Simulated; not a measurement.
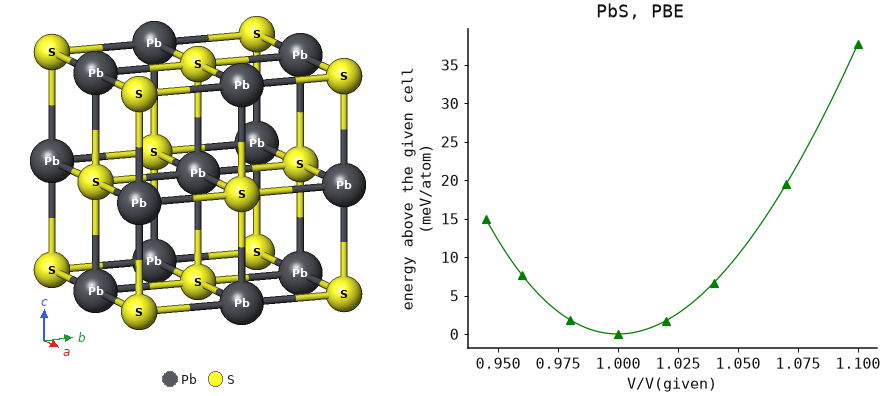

Plotted: energy above the given cell against V/V(given) for PbS, space group Fm-3m (No. 225) (cell built by us, not taken from a database). The conventional cell is drawn beside the plot.

Starting cell:
```
Pb S
1.0
     0.00000    3.00453    3.00453
     3.00453    0.00000    3.00453
     3.00453    3.00453    0.00000
Pb S
1 1
Direct
  0.50000 0.50000 0.50000
  0.00000 0.00000 0.00000
```

How it was computed, with an electronic-structure code: plane-wave density functional theory, PAW datasets, Gaussian smearing 0.05 eV: equation of state, the given cell scaled in volume with shape and atoms relaxed at each volume (as far as symmetry leaves them free); third-order Birch-Murnaghan fit. Level: PBE, no spin polarisation.

```tsv
setting	value
PAW set	soft_2
wave cutoff	420 eV
k mesh	10×10×10
```

V(given) is 27.12 Å³/atom.

This calculation gives: equilibrium volume 27.12 Å³/atom and bulk modulus 52.8 GPa.

Now Pb is replaced by Ba on all its sites, which gives BaS in the same structure. Predict the effect.

The equilibrium volume rises from 27.12 to 33.21 Å³/atom (+22 %) and the bulk modulus falls from 52.8 to 41.7 GPa (−21 %).

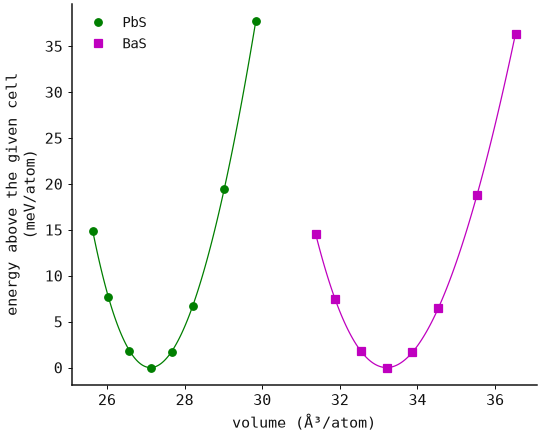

The two results together.

V0 and the bulk modulus come from third-order Birch–Murnaghan fits.

Cost: 16 of the runs behind this (PBE single point; inputs of 2 atoms) took 0.85 to 8.8 s of wall time each (median 1.4 s), on 2 to 4 threads of Arm Neoverse N1 or Arm Neoverse V2. Launch command of the longest: `dft run input.yaml --threads 4 --pin off --max-ram 7168MiB --backend cpu --events-out ev --progress --plain --runs-dir out`. The hosts were shared, so the times are rough. The program was a development build.
